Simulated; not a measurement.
**Run report: Re, geometry relaxation**

The run: geometry relaxation of Re (P6/mmm, 3 atoms in the cell). Method and program: DFT, PBE, plane waves, PAW.

The structure was built on a prototype by a generator; it need not be a known phase. The run did not end well. Figures and captions count atoms from 1; the log counts them from 0 in places.

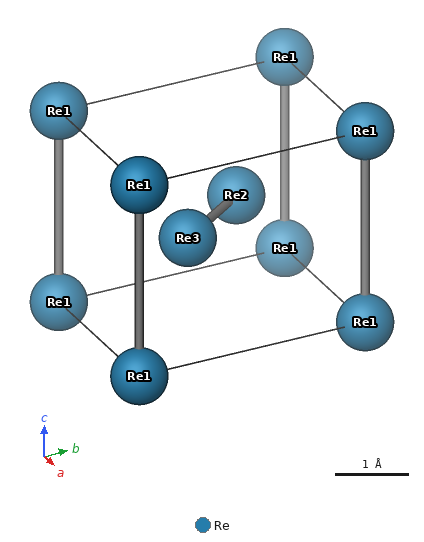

The structure as given in the input (ball-and-stick view of the cell of the calculation, seen slightly off an axis; atoms are numbered from 1 in the order of the input).

What the run reported

| quantity | value |
| --- | --- |
| outcome | stopped at the time limit |
| space group (tolerance 0.01 Å) | P6/mmm (191) |
| final cell | a = 4.381 Å, b = 4.381 Å, c = 2.743 Å, α = 90.00°, β = 90.00°, γ = 120.00° |
| hardware | 1 thread of Arm Neoverse V2, 24 GiB of memory available, shared host |
| wall time | 2.1 min |
| peak memory | 1 GiB |

Diagnosis

Settings chosen away from the usual ones: basis.ecutrho_ratio = 12, basis.ecutwfc = "800 eV", kpoints.mp_grid.grid = [14, 14, 20]. The run was cut off by its time limit, so the output is incomplete. The program warns: cancelled by the caller after 1 completed SCF iterations.

Input file
```yaml
crystal:
  lattice:
    - [4.3718150785, 0.0, 0.0]
    - [-2.1859075392, 3.7861029186, 0.0]
    - [0.0, 0.0, 2.7105253487]
  atoms:
    - { symbol: Re, position: [0.0, 0.0, 0.0] }
    - { symbol: Re, position: [0.3333333333, 0.6666666667, 0.5] }
    - { symbol: Re, position: [0.6666666667, 0.3333333333, 0.5] }
kpoints:
  mp_grid: { grid: [14, 14, 20] }
scf:
  occupations: { method: fermi_dirac, width: 0.08 }
hamiltonian:
  xc: pbe
  pseudopotentials: { kind: paw }
output:
  forces: true
  stress: true
relax:
  f_tol: 0.005
  max_steps: 40
  cell: {}
basis:
  ecutrho_ratio: 12
  ecutwfc: "800 eV"
```

Launch command:
```bash
dft run input.yaml --threads 1 --pin off --max-ram 3072MiB --backend cpu --events-out ev --progress --plain --runs-dir out
```

Output
```
Engine: dft, aarch64-unknown-linux-gnu
Pseudopotentials: kind: paw
Pseudopotential: Re, paw, valence charge 15, recommended cutoff 420 eV (normal), Re.paw
Functional definition: PBE
  parameter kappa = 0.804
  parameter beta = 0.06672455060314922
  exchange = pbe_x(kappa = kappa, mu = beta*pi^2/3)
  correlation = pbe_c(beta = beta)
Crystal: 3 atoms, lattice volume = 44.865 Å³
Basis set: ecut = 800 eV, 2299 PW (Γ), exchange–correlation on 144×144×90 points (8 copies of the dense FFT grid, shifted against one another)
Bands: 27, of which v1, the nominal top of the filled ones, is band 23 counted from 1 (22 counted from 0)
Symmetry: 24 space group operations
Space group: P6/mmm (ITA 191), of the structure as read, at distance tolerance 3.6e-5 Å
k-points: 264 of 3920
Non-local potential: Re, projectors of the file, l = 0: 3, l = 1: 2, l = 2: 2, l = 3: 1
PAW form: soft (Blöchl's): semilocal exchange-correlation on the pseudo side does not see the compensation charge
PAW one-centre angular grid: Re, 590 points (default); XC on 64 Gauss nodes
Initial density: superposition of atomic densities (neutral atoms: chi_scale 0, normalization atom), corrected by the library's trained network
Initial wavefunctions: pseudopotential atomic-orbital guess
Functional: x = pbe(κ = 0.804, μ = 0.2195149727645171), c = pbe(β = 0.06672455060314922)
SCF iter   1: F=—  HF=-32603.718618 eV  |F-HF|=—  |Δ(HF+E_count)|=         —  Δρ=1.13e-2  dr2=6.88e-2  ethr=1.77e-3  ⟨swp⟩=5.4  Hψ=26570  notcnv=0
preconditioner: auto → none  [metal: Δε(μ)=0.001 eV  Ē_g=5.362 eV  σ=0.080 eV  W_gap=0.00  n_scr=8 (ndim 8)  ℏωp=25.4 eV  f_vac=0.000  D(μ)=2.15/eV (n_scr^D=26)  sad-step TF]
SCF iter   2: F=—  HF=-32603.719332 eV  |F-HF|=—  |Δ(HF+E_count)|=   7.14e-4  Δρ=7.29e-3  dr2=3.51e-2  ethr=1.53e-4  ⟨swp⟩=1.0  Hψ=9247  notcnv=0
SCF iter   3: F=—  HF=-32603.717155 eV  |F-HF|=—  |Δ(HF+E_count)|=   2.18e-3  Δρ=7.39e-4  dr2=9.32e-5  ethr=7.80e-5  ⟨swp⟩=2.0  Hψ=8172  notcnv=0
SCF iter   4: F=—  HF=-32603.717134 eV  |F-HF|=—  |Δ(HF+E_count)|=   2.14e-5  Δρ=1.78e-4  dr2=1.57e-5  ethr=2.07e-7  ⟨swp⟩=2.9  Hψ=14082  notcnv=0  defer=2
SCF iter   5: F=—  HF=-32603.717130 eV  |F-HF|=—  |Δ(HF+E_count)|=   3.86e-6  Δρ=2.54e-5  dr2=1.34e-7  ethr=3.49e-8  ⟨swp⟩=2.9  Hψ=13142  notcnv=0  defer=1
SCF iter   6: F=-32603.717130 eV  HF=-32603.717130 eV  |F-HF|=7.82e-10  |Δ(HF+E_count)|=   4.00e-8  Δρ=5.10e-6  dr2=4.63e-9  ethr=2.22e-10  ⟨swp⟩=4.0  Hψ=21611  notcnv=0
SCF 1 converged in 6 iterations: F = -32603.717130 eV  dr2 = 4.63e-9
  greatest PAW one-centre occupation: 1.000 electrons in one spin orbital (limit 2), on the Re atom at site 2 (counted from 0), in its partial waves of l = 0
relax step   1: F+E_penalty+E_count = -32603.71712980 eV  Δ(F+E_penalty+E_count) = +0.000e0 eV  max|allowed force component| = 5.243e-17 eV/Å  Δτ_max = 0.0000 Å  P = +5.504 GPa  Ω = 44.865 Å³  (6 SCF iters, dr2 threshold 1.00e-7 eV, accepted)
Crystal: 3 atoms, lattice volume = 47.362 Å³
Basis set: ecut = 800 eV, 2431 PW (Γ), exchange–correlation on 144×144×90 points (8 copies of the dense FFT grid, shifted against one another)
Initial density: handed on by an earlier stage of this run
Initial wavefunctions: those handed on with the density
iter 1 solved again at ethr=8.36e-6 eV; its pass at ethr=3.10e-3 eV (dr2=3.76e-3 eV) is discarded
SCF iter   1: F=—  HF=-32603.658838 eV  |F-HF|=—  |Δ(HF+E_count)|=         —  Δρ=3.62e-3  dr2=4.32e-3  ethr=8.36e-6  ⟨swp⟩=2.6  Hψ=42920  notcnv=0
preconditioner: auto → none  [metal: Δε(μ)=0.012 eV  Ē_g=5.041 eV  σ=0.080 eV  W_gap=0.04  n_scr=8 (ndim 8)  ℏωp=24.7 eV  f_vac=0.000  D(μ)=2.16/eV (n_scr^D=26)]
SCF iter   2: F=—  HF=-32603.657958 eV  |F-HF|=—  |Δ(HF+E_count)|=   8.80e-4  Δρ=1.35e-3  dr2=3.52e-4  ethr=8.36e-6  ⟨swp⟩=2.5  Hψ=11095  notcnv=0
SCF iter   3: F=—  HF=-32603.658049 eV  |F-HF|=—  |Δ(HF+E_count)|=   9.01e-5  Δρ=3.35e-4  dr2=1.85e-5  ethr=7.83e-7  ⟨swp⟩=2.0  Hψ=8850  notcnv=0
SCF iter   4: F=—  HF=-32603.658055 eV  |F-HF|=—  |Δ(HF+E_count)|=   6.32e-6  Δρ=3.97e-5  dr2=6.41e-7  ethr=4.10e-8  ⟨swp⟩=2.5  Hψ=11277  notcnv=0
iter 5 did not close the SCF: its close was put off for the readings that it lacked (scf_convergence_deferred on its scf_iter line)
SCF iter   5: F=-32603.658055 eV  HF=-32603.658055 eV  |F-HF|=7.79e-10  |Δ(HF+E_count)|=   6.75e-8  Δρ=6.82e-6  dr2=8.42e-9  ethr=1.42e-9  ⟨swp⟩=2.2  Hψ=11703  notcnv=0
SCF iter   6: F=-32603.658055 eV  HF=-32603.658055 eV  |F-HF|=4.73e-11  |Δ(HF+E_count)|=  6.69e-10  Δρ=1.39e-6  dr2=2.41e-10  ethr=1.87e-11  ⟨swp⟩=1.6  Hψ=20393  notcnv=0
SCF 2 converged in 6 iterations: F = -32603.658055 eV  dr2 = 2.41e-10
relax step   2: F+E_penalty+E_count = -32603.65805476 eV  Δ(F+E_penalty+E_count) = +5.908e-2 eV  max|allowed force component| = 1.388e-17 eV/Å  Δτ_max = 0.0000 Å  P = -11.749 GPa  Ω = 47.362 Å³  energy of the carried Pulay correction = -5.604e-5 eV  (6 SCF iters, dr2 threshold 3.00e-7 eV, rejected (line search))
Crystal: 3 atoms, lattice volume = 45.662 Å³
Basis set: ecut = 800 eV, 2347 PW (Γ), exchange–correlation on 144×144×90 points (8 copies of the dense FFT grid, shifted against one another)
iter 1 solved again at ethr=2.61e-6 eV; its pass at ethr=3.10e-3 eV (dr2=1.18e-3 eV) is discarded
SCF iter   1: F=—  HF=-32603.733562 eV  |F-HF|=—  |Δ(HF+E_count)|=         —  Δρ=2.13e-3  dr2=1.36e-3  ethr=2.61e-6  ⟨swp⟩=2.2  Hψ=42424  notcnv=0
preconditioner: auto → none  [metal: Δε(μ)=0.012 eV  Ē_g=5.267 eV  σ=0.080 eV  W_gap=0.04  n_scr=8 (ndim 8)  ℏωp=25.2 eV  f_vac=0.000  D(μ)=2.14/eV (n_scr^D=26)]
SCF iter   2: F=—  HF=-32603.733342 eV  |F-HF|=—  |Δ(HF+E_count)|=   2.20e-4  Δρ=8.30e-4  dr2=1.21e-4  ethr=2.61e-6  ⟨swp⟩=2.7  Hψ=11487  notcnv=0
SCF iter   3: F=—  HF=-32603.733384 eV  |F-HF|=—  |Δ(HF+E_count)|=   4.20e-5  Δρ=1.92e-4  dr2=5.49e-6  ethr=2.70e-7  ⟨swp⟩=2.2  Hψ=9472  notcnv=0
SCF iter   4: F=—  HF=-32603.733390 eV  |F-HF|=—  |Δ(HF+E_count)|=   5.81e-6  Δρ=1.69e-5  dr2=1.27e-7  ethr=1.22e-8  ⟨swp⟩=2.5  Hψ=11891  notcnv=0
SCF iter   5: F=—  HF=-32603.733383 eV  |F-HF|=—  |Δ(HF+E_count)|=   6.21e-6  Δρ=3.91e-6  dr2=2.01e-9  ethr=2.83e-10  ⟨swp⟩=2.1  Hψ=10141  notcnv=0
SCF iter   6: F=—  HF=-32603.733383 eV  |F-HF|=—  |Δ(HF+E_count)|=  3.31e-10  Δρ=6.59e-7  dr2=7.31e-11  ethr=4.46e-12  ⟨swp⟩=2.2  Hψ=12307  notcnv=0
SCF iter   7: F=-32603.733383 eV  HF=-32603.733383 eV  |F-HF|=1.46e-11  |Δ(HF+E_count)|=  2.18e-11  Δρ=9.00e-8  dr2=8.83e-13  ethr=1.00e-12  ⟨swp⟩=5.5  Hψ=30136  notcnv=0
SCF 3 converged in 7 iterations: F = -32603.733383 eV  dr2 = 8.83e-13
relax step   3: F+E_penalty+E_count = -32603.73338342 eV  Δ(F+E_penalty+E_count) = -1.625e-2 eV  max|allowed force component| = 1.110e-16 eV/Å  Δτ_max = 0.0000 Å  P = -0.564 GPa  Ω = 45.662 Å³  energy of the carried Pulay correction = -1.824e-5 eV  (7 SCF iters, accepted)
Crystal: 3 atoms, lattice volume = 45.590 Å³
iter 1 solved again at ethr=3.25e-9 eV; its pass at ethr=3.10e-3 eV (dr2=1.46e-6 eV) is discarded
SCF iter   1: F=—  HF=-32603.733537 eV  |F-HF|=—  |Δ(HF+E_count)|=         —  Δρ=1.01e-4  dr2=3.12e-6  ethr=3.25e-9  ⟨swp⟩=3.0  Hψ=39863  notcnv=0
preconditioner: auto → none  [metal: Δε(μ)=0.012 eV  Ē_g=5.276 eV  σ=0.080 eV  W_gap=0.04  n_scr=8 (ndim 8)  ℏωp=25.2 eV  f_vac=0.000  D(μ)=2.14/eV (n_scr^D=26)]
iter 2 did not close the SCF: its close was put off for the readings that it lacked (scf_convergence_deferred on its scf_iter line)
SCF iter   2: F=-32603.733537 eV  HF=-32603.733536 eV  |F-HF|=6.54e-8  |Δ(HF+E_count)|=   5.79e-7  Δρ=3.83e-5  dr2=2.67e-7  ethr=3.25e-9  ⟨swp⟩=2.1  Hψ=10704  notcnv=0
iter 3 did not close the SCF: its close was put off for the readings that it lacked (scf_convergence_deferred on its scf_iter line)
SCF iter   3: F=-32603.733537 eV  HF=-32603.733537 eV  |F-HF|=8.17e-9  |Δ(HF+E_count)|=   8.09e-8  Δρ=9.01e-6  dr2=1.20e-8  ethr=5.94e-10  ⟨swp⟩=2.3  Hψ=9696  notcnv=0
iter 4 did not close the SCF: its close was put off for the readings that it lacked (scf_convergence_deferred on its scf_iter line)
SCF iter   4: F=-32603.733537 eV  HF=-32603.733537 eV  |F-HF|=1.93e-10  |Δ(HF+E_count)|=   9.52e-9  Δρ=8.59e-7  dr2=3.25e-10  ethr=2.67e-11  ⟨swp⟩=2.5  Hψ=12140  notcnv=0
iter 5 did not close the SCF: its close was put off for the readings that it lacked (scf_convergence_deferred on its scf_iter line)
SCF iter   5: F=-32603.733537 eV  HF=-32603.733537 eV  |F-HF|=0.00e0  |Δ(HF+E_count)|=  2.18e-11  Δρ=1.87e-7  dr2=4.78e-12  ethr=1.00e-12  ⟨swp⟩=2.6  Hψ=11151  notcnv=0
SCF iter   6: F=-32603.733537 eV  HF=-32603.733537 eV  |F-HF|=7.28e-12  |Δ(HF+E_count)|=  3.64e-12  Δρ=3.07e-8  dr2=1.82e-13  ethr=1.00e-12  ⟨swp⟩=1.0  Hψ=15312  notcnv=0
SCF 4 converged in 6 iterations: F = -32603.733537 eV  dr2 = 1.82e-13
relax step   4: F+E_penalty+E_count = -32603.73353653 eV  Δ(F+E_penalty+E_count) = -1.531e-4 eV  max|allowed force component| = 1.110e-16 eV/Å  Δτ_max = 0.0000 Å  P = -0.036 GPa  Ω = 45.590 Å³  energy of the carried Pulay correction = -1.660e-5 eV  (6 SCF iters, dr2 threshold 3.00e-7 eV, accepted)
Initial wavefunctions: pseudopotential atomic-orbital guess (no wavefunctions were taken with the density)
iter 1 solved again at ethr=2.25e-8 eV; its pass at ethr=3.10e-3 eV (dr2=1.01e-5 eV) is discarded
SCF iter   1: F=—  HF=-32603.733559 eV  |F-HF|=—  |Δ(HF+E_count)|=         —  Δρ=7.35e-6  dr2=1.14e-9  ethr=2.25e-8  ⟨swp⟩=4.0  Hψ=46317  notcnv=0
```

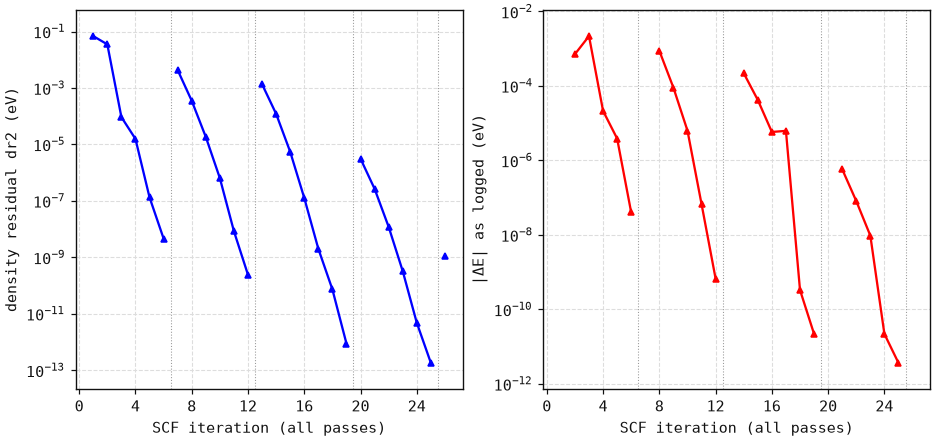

Convergence of the self-consistent field: density residual dr2 and size of the energy change against the SCF iteration. Dotted lines part the SCF passes that the log prints in full.

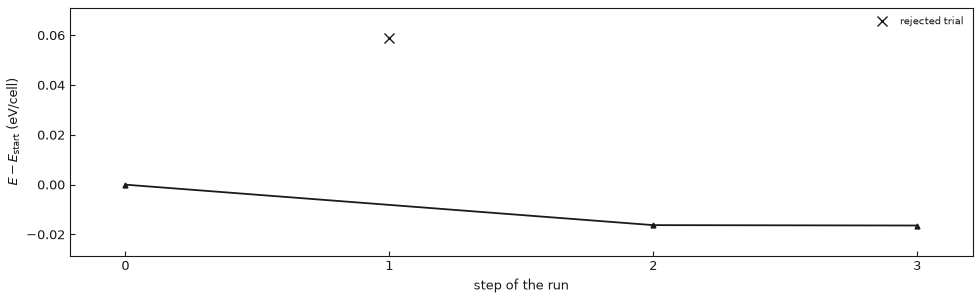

Progress of the relaxation, step by step (the first geometry is step 0 here and step 1 in the log).

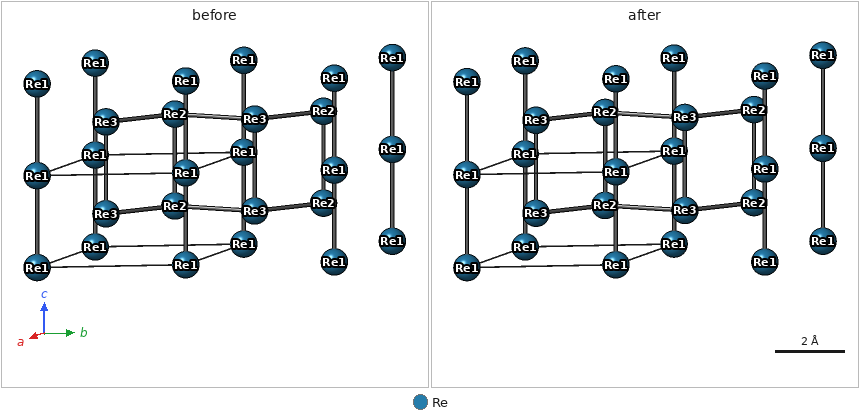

Before (left) and after (right) the relaxation, at one scale (ball-and-stick view of the cell of the calculation, repeated 1 × 2 × 2, seen slightly off an axis). The run was cut off at its time limit before it had confirmed the relaxation, so the last structure need not be the relaxed one. After 3 geometry steps the energy has fallen by 16.4 meV per cell of the calculation. All forces vanish by symmetry, so only the cell relaxes. The pressure goes from 5.50 to −0.04 GPa. The line search rejected the trial step at point 1 (counted from 0) and went back. No atom moves by more than 0.005 Å relative to the cell. The drawn cell changes as follows: a = b 4.372 → 4.381 Å (+0.2 %), c 2.711 → 2.743 Å (+1.2 %); the volume changes by +1.6 %. Among the contacts that change: Re1–Re1 2.711 → 2.743 Å, Re2–Re3 2.524 → 2.529 Å. The space group stays P6/mmm (No. 191). (Atoms are counted from 1 in the order of the input.)

```
Step cancelled. What follows is not a result of the run: it is the report of the last solve that finished, which converged after 6 SCF iterations.
Free energy (F): -32603.733537 eV
Harris-Foulkes:  -32603.733537 eV  (|F-HF|=7.28e-12)
Internal energy: -32603.687813 eV  (E = F + TS)
E sigma→0 (E₀):  -32603.710675 eV
Entropy (-TS):   -0.045723 eV (-15.241 meV/atom)
Fermi energy:    23.147717 eV
--- Per-component energies (eV) ---
  E_band       = -251.688453
  E_kinetic    = 1621.623868
  E_local      = -2377.693571  (includes V_loc(G=0)·N_el)
  E_nonlocal   = 146.443345
  E_hartree    = 849.684458
  E_xc         = -1210.975970
  E_vxc        = -911.026766  (∫ρ·V_xc dr)
  E_paw        = -25977.126548  (= ΣΔE_a)
  E_vpaw       = -430.404235  (= ΣTr[D̂ρ^β])
  E_aug_tail   = -0.000000  (compensation charges beyond the density's cutoff)
  E_ewald      = -5655.643394
  E_smearing   = -0.045723  (= −TS)
  E_closure    = 0.000000  (closes the sum)
  Σ components = -32603.733537   (vs F -32603.733537, Δ=0.00e0)
--- Forces (eV/Å), atoms counted from 1 ---
  atom   1  Re     0.00000000     0.00000000     0.00000000
  atom   2  Re     0.00000000    -0.00000000    -0.00000000
  atom   3  Re    -0.00000000     0.00000000     0.00000000
  max |Σ_I F_I| component: 1.85e-17 eV/Å
--- Stress (GPa, compression-positive) ---
       -0.044318       0.000000       0.000000
        0.000000      -0.044318      -0.000000
        0.000000      -0.000000      -0.029436
  P = ⅓ Tr σ = -0.0394 GPa (-0.394 kbar)
--- Band table (eV; the first three rows and the last of 264) ---
  k-point 0: bands = ["-56.6613", "-56.5687", "-56.4571", "-18.9390", "-18.9390", "-18.6223", "-18.6223", "-18.3426", "-18.0668", "-18.0382", "-17.8745", "-17.8745", "13.4743", "17.4384", "20.0712", "20.3802", "20.3802", "20.3907", "20.3907", "21.2995", "22.3874", "22.3874", "23.2109", "23.2109", "23.2639", "23.2639", "27.4073"]
  k-point 1: bands = ["-56.6598", "-56.5682", "-56.4561", "-18.9370", "-18.9370", "-18.6179", "-18.6179", "-18.3581", "-18.0856", "-18.0540", "-17.8759", "-17.8759", "13.5510", "17.5264", "20.1951", "20.2777", "20.2777", "20.3231", "20.3231", "21.3829", "22.3135", "22.3135", "23.2603", "23.2603", "23.3716", "23.3716", "27.3479"]
  k-point 2: bands = ["-56.6553", "-56.5670", "-56.4533", "-18.9312", "-18.9312", "-18.6051", "-18.6051", "-18.4027", "-18.1400", "-18.0996", "-17.8799", "-17.8799", "13.7767", "17.7809", "19.9945", "19.9945", "20.1341", "20.1341", "20.5637", "21.6342", "22.2118", "22.2118", "23.2394", "23.2394", "23.7141", "23.7141", "27.1981"]
  k-point 263: bands = ["-56.5660", "-56.5075", "-56.4939", "-19.1779", "-18.8992", "-18.8556", "-18.6173", "-18.4529", "-18.3662", "-18.3390", "-18.3160", "-17.8360", "16.8690", "18.3755", "18.7812", "19.2445", "19.4452", "19.7400", "20.7330", "21.4163", "22.0308", "22.0407", "23.9289", "25.6753", "26.1619", "27.4704", "27.8273"]
End of that report.
Error: SIGTERM received: cancelled by the caller after 1 completed SCF iterations
```

Trajectory as extended XYZ (Å, eV, eV/Å), 4 frames, from step=1 to step=4
```
3
Lattice="4.3718 0.0000 0.0000 -2.1859 3.7861 0.0000 0.0000 0.0000 2.7105" Properties=species:S:1:pos:R:3:forces:R:3 step=1 energy=-32603.71713 pressure_GPa=5.50
Re    0.0000    0.0000    0.0000    0.0000   0.0000   0.0000
Re    0.0000    2.5241    1.3553    0.0000   0.0000   0.0000
Re    2.1859    1.2620    1.3553    0.0000   0.0000   0.0000
3
Lattice="4.4144 0.0000 0.0000 -2.2072 3.8229 0.0000 0.0000 0.0000 2.8065" Properties=species:S:1:pos:R:3:forces:R:3 step=2 energy=-32603.65805 pressure_GPa=-11.75 accepted=F
Re    0.0000    0.0000    0.0000    0.0000   0.0000   0.0000
Re    0.0000    2.5486    1.4033    0.0000   0.0000   0.0000
Re    2.2072    1.2743    1.4033    0.0000   0.0000   0.0000
3
Lattice="4.3819 0.0000 0.0000 -2.1909 3.7948 0.0000 0.0000 0.0000 2.7460" Properties=species:S:1:pos:R:3:forces:R:3 step=3 energy=-32603.73338 pressure_GPa=-0.56
Re    0.0000    0.0000    0.0000    0.0000   0.0000   0.0000
Re    0.0000    2.5299    1.3730    0.0000   0.0000   0.0000
Re    2.1909    1.2649    1.3730    0.0000   0.0000   0.0000
3
Lattice="4.3806 0.0000 0.0000 -2.1903 3.7937 0.0000 0.0000 0.0000 2.7433" Properties=species:S:1:pos:R:3:forces:R:3 step=4 energy=-32603.73354 pressure_GPa=-0.04
Re    0.0000    0.0000    0.0000    0.0000   0.0000   0.0000
Re    0.0000    2.5291    1.3717    0.0000   0.0000   0.0000
Re    2.1903    1.2646    1.3717    0.0000   0.0000   0.0000
```
